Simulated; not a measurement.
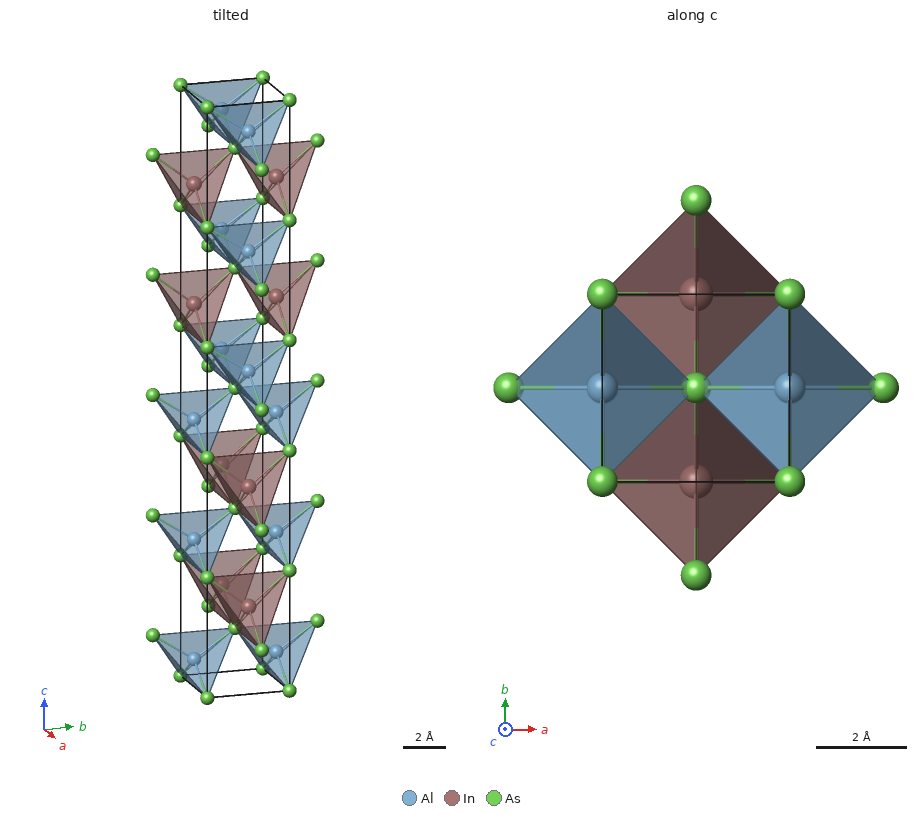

Structure drawing (polyhedral), viewed slightly off an axis and along the c axis. The wireframe shows the conventional unit cell. Some neighbours outside the box are added. Cell: a = 4.17 Å, b = 4.17 Å, c = 29.58 Å, α = 90.00°, β = 90.00°, γ = 90.00°.

The structure was taken from a structure type filled with these elements by a generator (whether the compound takes this form wasn't checked). Earlier steps of the study, as a rule a relaxation of our own, may have changed the cell and positions, so they can lie some per cent off the listed ones. It was the input of a calculation with the program.

Question: Notes on the structure:

Answer: Its composition is Al₃In₂As₅. The lattice is body-centred tetragonal and the space group I-4m2 (No. 119). Atoms per cell: 20 (6 Al, 4 In, 10 As). The polyhedra are AlAs4 tetrahedra and InAs4 tetrahedra; they share corners. Around each Al lie four As in a tetrahedral arrangement at about 2.5 Å. Each In atom has four As in a tetrahedral arrangement at about 2.6 Å around it. As takes three kinds of site: 4e with two Al and two In in a distorted tetrahedral arrangement (about 2.5 Å to Al, 2.6 Å to In); 2a with four Al in a tetrahedral arrangement at about 2.5 Å; 4e with two Al and two In in a distorted tetrahedral arrangement (about 2.5 Å to Al, 2.6 Å to In). The bonds build a three-dimensional framework.

Results below were computed with DFT PBE, scalar-relativistic, plane waves, PAW; the settings were 420 eV cutoff, k-points about 0.21 Å⁻¹ apart, Gaussian smearing of 0.02 eV, no spin polarisation.

Question: What is the band gap, if any?

Answer: A semiconductor at this level, with a gap of 0.68 eV, direct.

Question: What does a Bader analysis give?

Answer: Al +1.92 e; In +0.74 e; As -1.90 to -1.33 e.

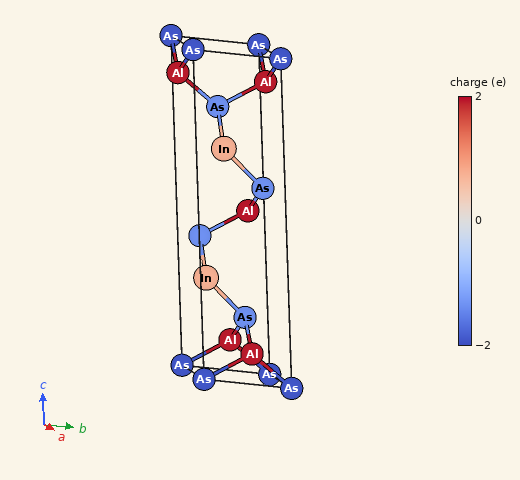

The atoms coloured by those charges. The run's cell of 10 atoms is drawn in a reduced setting, so axes and origin can differ from the first picture.

Question: Can this geometry be taken as optimised?

Answer: Yes. All forces vanish to within 0.01 eV/Å. The pressure is 0.0 GPa, close to zero.

The PBE single point behind this (10 atoms in its input) took 2.5 min of wall time on 4 threads of Intel Xeon 6975P-C (Granite Rapids), with a peak memory of 3.5 GiB. The command was `dft run input.yaml --threads 4 --pin off --max-ram 8192MiB --backend cpu --events-out ev --progress --plain --runs-dir out`. The host was shared with other jobs. The program was a development build.
